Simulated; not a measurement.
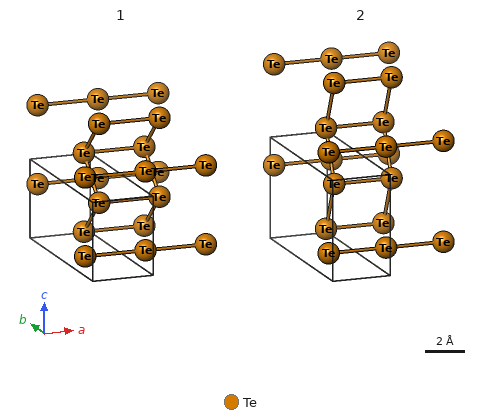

Two geometries of crystalline Te (built on the Ga_15 type), drawn at one scale. One is the start of a relaxation, the other its converged end. The picture is a ball-and-stick view of the conventional cell (2 times the calculation's cell), repeated 2 × 1 × 2 with one cell outlined, seen slightly off an axis. Lengths and directions refer to the drawn axes.

Level of theory: DFT PBE, scalar-relativistic, plane waves, PAW. Set-up: plane-wave cutoff 420 eV; k-point mesh 18 × 18 × 14; occupations gaussian; smearing width 0.1 eV; no spin polarisation; cell and atoms relaxed; force threshold 0.01 eV/Å; at most 80 steps.

Which of the two is the end point?

Answer. Structure 2 is the relaxed one. Case: Ga type (C2/c, No. 15). The largest moves relative to the cell, 0.51 Å, are those of Te atoms. Cell: a 3.323 → 3.160 Å (−4.9 %), b 9.079 → 9.066 Å (−0.1 %), c 4.207 → 5.383 Å (+27.9 %). Volume +21.5 %. Near-neighbour distances that change, for instance: Te–Te 3.560 → 4.582 Å, Te–Te 3.323 → 3.160 Å, Te–Te 3.041 → 2.938 Å. Among the angles between lasting bonds that change: Te–Te–Te 87.5° → 132.7°. The space group stays Cmcm (No. 63). Over 21 accepted moves (27 points after the start) the energy falls by 94.7 meV per atom. The largest force component goes from 0.084 to 0.0021 eV/Å. Pressure: 0.00 GPa at the start and −0.01 GPa at the end. The line search rejected the trial steps at points 3, 10, 13, 18 of the run, counted from 0. The SCF was repeated twice at an unchanged geometry on a basis and grid sized afresh for the cell, which shifted the energy by 19.3 meV per atom at most. The run took of the order of 12 core-minutes on a shared host.
